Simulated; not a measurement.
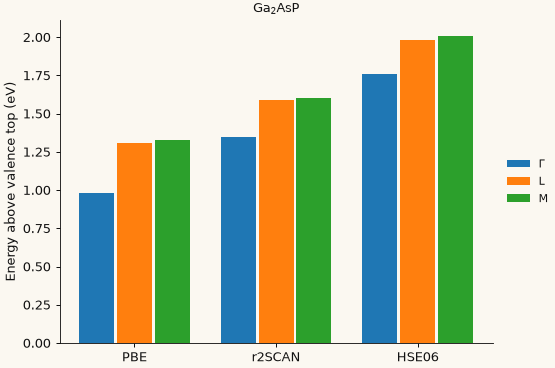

Lowest conduction level at each named k point, counted from the valence-band top at Γ, by several methods on one cell of Ga₂AsP (ordered alloy on wurtzite lattice), space group Cm (No. 8), 8 atoms in the primitive cell, relaxed with r2SCAN; a = 7.56 Å, b = 7.56 Å, c = 6.78 Å, α = 116.71°, β = 116.71°, γ = 30.06°. All runs are without spin-orbit coupling and carry no moments. In reduced coordinates of the cell that was run, L is (0.5, 0, −0.5) and M is (0.5, 0.5, 0).

| method | program | Γ (eV) | L (eV) | M (eV) |
| --- | --- | --- | --- | --- |
| PBE | unnamed code | 0.98 | 1.31 | 1.33 |
| r2SCAN | unnamed code | 1.35 | 1.59 | 1.60 |
| HSE06 | unnamed code | 1.76 | 1.98 | 2.01 |

What does PBE0 give? It was run as: PBE0, built-in PAW set, 4×4×4 k mesh, 420 eV cutoff, fixed occupations.

PBE0 keeps the long-range exact exchange that HSE06 screens off, so it lies above HSE06, here by 0.64 eV at Γ. PBE0 gives 2.40 eV at Γ, 2.64 eV at L and 2.68 eV at M, which is +1.42 eV from PBE at Γ.

Does PBE0 shift these levels rigidly from PBE?

The shifts are +1.42 eV at Γ, +1.33 eV at L and +1.35 eV at M, and at points that aren't plotted +1.40 eV (Z), +1.49 eV (R) and +1.41 eV (Y): over the named points that both runs hold, a spread of 0.16 eV on a mean of 1.40 eV, so one shift describes them well.

How do the methods rank at Γ?

From low to high: PBE 0.98, r2SCAN 1.35, HSE06 1.76, PBE0 2.40 eV.

Settings. PBE: built-in PAW set, 8×8×4 k mesh, 420 eV cutoff, Fermi-Dirac smearing of 0.02 eV. r2SCAN: built-in PAW set, 8×8×4 k mesh, 500 eV cutoff, fixed occupations. HSE06: built-in PAW set, 4×4×4 k mesh, 420 eV cutoff, fixed occupations.

Spin-orbit coupling is left out, which matters for As. The cell was built by a generator and needn't be a form met in nature. r2SCAN, HSE06 and PBE0: the PAW data sets were made with another functional. LDA, GGA and most meta-GGA functionals understate gaps. HSE06 and PBE0: the k mesh is thin for exact exchange. In reduced coordinates of the cell that was run, Z is (0, 0, 0.5), R is (0.5, 0, 0) and Y is (0.5, 0.5, −0.5).

Wall-clock times with 8 atoms in the input: PBE band structure, 34 s; r2SCAN single point, 50 s; PBE0 single point, 6.2 min; HSE06 single point, 6.2 min. They ran on 4 threads of Arm Neoverse V1. Launch command: `dft run input.yaml --threads 4 --pin off --max-ram 6451MiB --backend cpu --events-out ev --progress --plain --runs-dir out`. This isn't a like-for-like benchmark. The hosts were shared with other jobs. The program was a development build.
